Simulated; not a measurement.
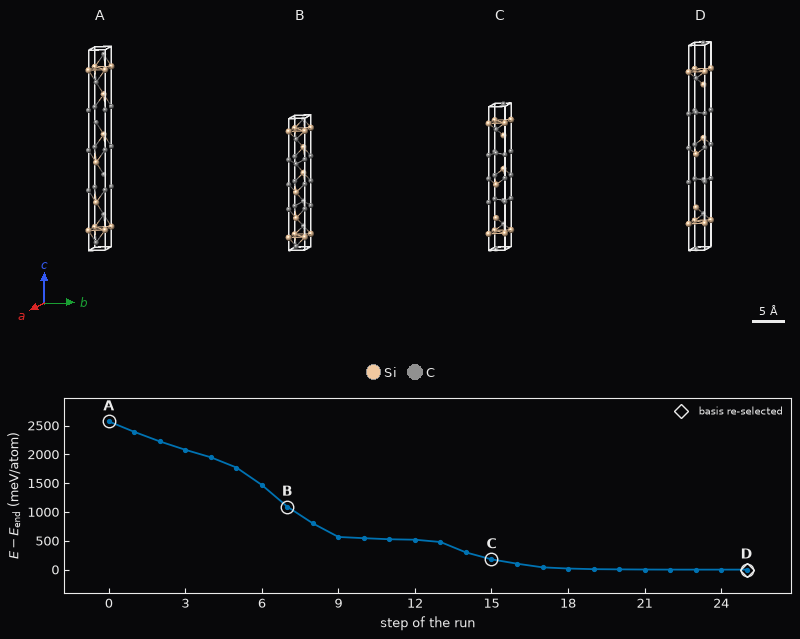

Frames of a relaxation of solid Si2C3 (a generated structure, set up in R-3m) (coarse preliminary run), marked on the history of the run. A ball-and-stick model of the conventional cell (3 times the calculation's cell), seen slightly off an axis. Lengths and directions refer to the drawn axes.

The calculation used an electronic-structure code, DFT PBE, scalar-relativistic, plane waves, PAW. Settings: plane-wave cutoff 420 eV; k-point mesh 6 × 6 × 6; occupations gaussian; smearing width 0.1 eV; no spin polarisation; cell and atoms relaxed; force threshold 0.04 eV/Å; at most 70 steps.

### Describe the path.

After 24 accepted moves (25 points after the start) the energy has fallen by 2571 meV per atom. The largest force component goes from 0.025 to 0.011 eV/Å. The pressure goes from −19.64 to −0.02 GPa. The SCF was repeated once at an unchanged geometry on a basis and grid sized afresh for the cell, which shifted the energy by 0.4 meV per atom at most. The largest moves relative to the cell, 1.12 Å, are those of C atoms. Largest moves by element: C 1.12 Å, Si 1.01 Å. Cell: a = b 2.690 → 2.619 Å (−2.7 %), c 32.948 → 33.708 Å (+2.3 %). Volume −3.1 %. Among the contacts that change: C–Si 2.690 → 4.632 Å, Si–Si 4.660 → 2.904 Å, C–C 2.690 → 1.512 Å, C–Si 2.690 → 1.955 Å. New near contacts form, among them: C–C (2.69 → 1.51 Å). The space group stays R-3m (No. 166). Energy changes below include the shifts from bases selected anew. From step 0 to 7: C atoms move most (0.26 Å), volume −38.3 %, energy −1480 meV per atom. From step 7 to 15: C atoms move most (0.56 Å), volume +11.7 %, energy −913 meV per atom. From step 15 to 25: Si atoms move most (0.46 Å), volume +40.7 %, energy −178 meV per atom.

The PBE cell relaxation behind this (5 atoms in its input) took 2.2 min of wall time on one thread of Intel Xeon at 2.5 GHz (Skylake/Cascade Lake), with a peak memory of 0.36 GiB. Launch command: `dft run input.yaml --threads 1 --pin off --max-ram 2560MiB --backend cpu --events-out ev --progress --plain --runs-dir out`. The host was shared, and the program was a development build.
